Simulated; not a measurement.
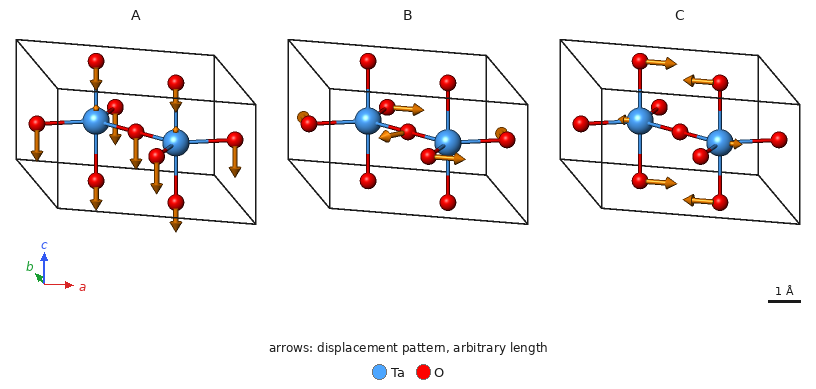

Modes of crystalline Ta2O5 (a generated structure), space group P6/mmm (No. 191), at the zone centre (one member of each degenerate set). The orange arrows give the relative displacements of the atoms. A ball-and-stick model of the cell of the calculation, seen slightly off an axis.

The calculation used DFT PBE, scalar-relativistic, plane waves, PAW.

Frequencies are those without the non-analytic (LO–TO) term.

Q: Which are infrared-active and which Raman-active?

A: A is A₂u, infrared-active by symmetry (65 cm⁻¹). B is B₁u, silent by symmetry (neither infrared- nor Raman-active) (61 cm⁻¹). C is E₂g, Raman-active by symmetry (311 cm⁻¹). The crystal has a centre of inversion, so no mode is both.

Run time: the PBE phonon run behind this needed 5 min on 4 threads of Arm Neoverse V1, with a peak memory of 3 GiB. The host was shared, and the program was a development build.
